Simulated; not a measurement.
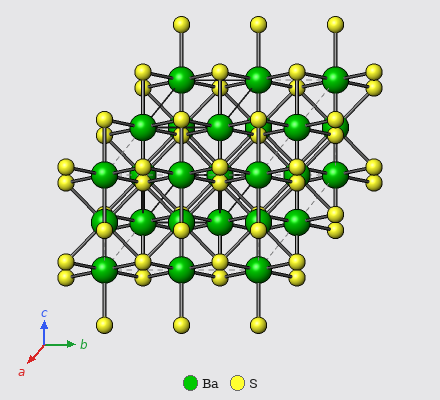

The structure, seen along [211]; the drawing may span several cells.

Structure (in its standard cell), the end point of a relaxation with the program, DFT PBEsol, scalar-relativistic, plane waves, PAW; the starting structure was generated, so it need not be a known form of this composition:

```cif
data_structure
_symmetry_space_group_name_H-M 'P 1'
_symmetry_Int_Tables_number 1
_cell_length_a 4.3758
_cell_length_b 4.3758
_cell_length_c 7.6836
_cell_angle_alpha 90.000
_cell_angle_beta 90.000
_cell_angle_gamma 120.000
_cell_volume 127.41
loop_
_atom_site_label
_atom_site_type_symbol
_atom_site_fract_x
_atom_site_fract_y
_atom_site_fract_z
_atom_site_occupancy
Ba1 Ba 0.00000 0.00000 0.00000 1
Ba2 Ba 0.00000 0.00000 0.50000 1
S1 S 0.33333 0.66667 0.25000 1
S2 S 0.66667 0.33333 0.75000 1
```

**What does the kinematic electron diffraction pattern along [211] look like at 80 kV (B = 0.8 Å²)?**

The spots form a centred rectangular net with both shortest vectors at d = 3.40 Å, 78.1° apart. They are 0 1 -1 and -1 1 1. The pattern has symmetry 2mm. A glide plane extinguishes reflections such as 1 1 -3, 2 -1 -3; reflections such as 0 3 -3, 3 -3 -3, 1 -5 3 are allowed by the space group but vanish because the atoms sit on special positions.

Strongest reflections with d > 1.01 Å, one of each family (|F|² from tabulated Gaussian fits of the electron scattering factors, times a small damping for the curvature of the Ewald sphere):

```
    hkl  d (Å)  I (strongest = 100)
 1 0 -2  2.698                  100
 1 -2 0  2.188                   92
2 -2 -2  1.699                   38
 2 -4 0  1.094                   14
1 -1 -1  3.399                   13
 2 0 -4  1.349                    9
```

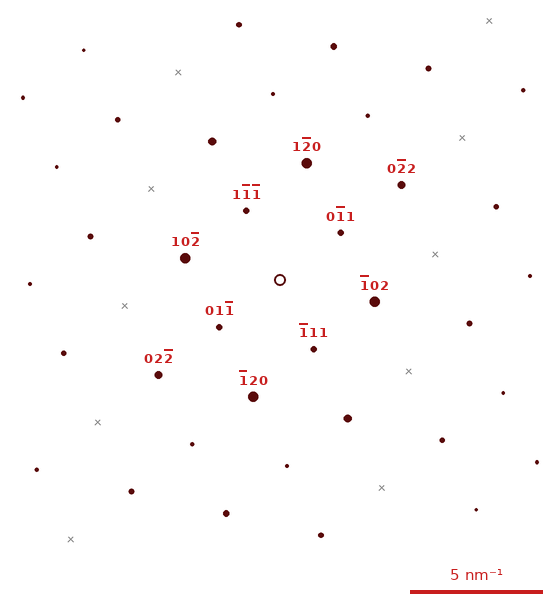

Calculated pattern, seen from the source side with [211] pointing towards the source; crosses mark the places of extinct reflections.

Cost: the PBEsol elastic-constant run behind this (4 atoms in its input) needed 48 s of wall time on 4 threads (processor not recorded). The command was `dft run input.yaml --threads 4 --pin off --max-ram 4096MiB --backend cpu --events-out ev --progress --plain --runs-dir out`. The program was a development build.
